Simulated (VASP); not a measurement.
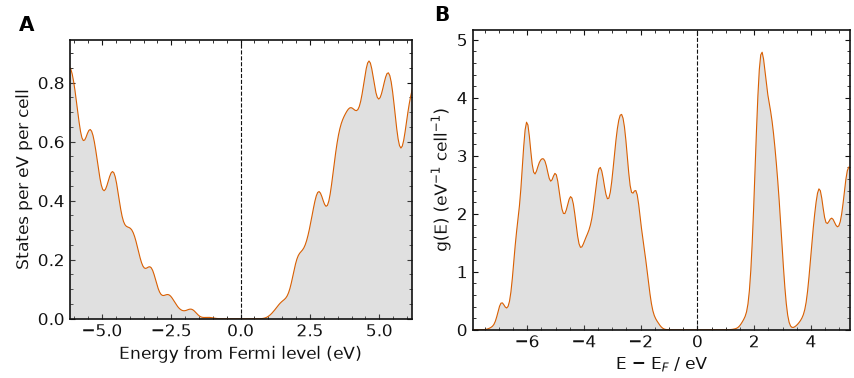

Two computed total densities of states (energies from the Fermi level, put mid-gap where there is a gap; curves built from the levels of the k mesh are broadened by Gaussians of 0.3 to 0.4 eV).

### Match each plot to its system.
1. ZrO2, space group I4/mmm (No. 139), 3 atoms in the cell, fluorite type, uniaxial (x) strain +5.0%; PBE, VASP
2. C, space group P-1, 2 atoms in the cell, diamond type, strained and displaced; PBEsol, VASP

A is 2 (C: gap 2.3 eV, 2 atoms in the cell); B is 1 (ZrO2: gap 2.8 eV, 3 atoms in the cell).

Timing: of two timed runs behind this (inputs of 2 to 3 atoms), the shorter needed 38 s of wall time and the longer 70 s, on one MPI rank of Intel Xeon Platinum 8488C. The hosts were shared with other jobs.
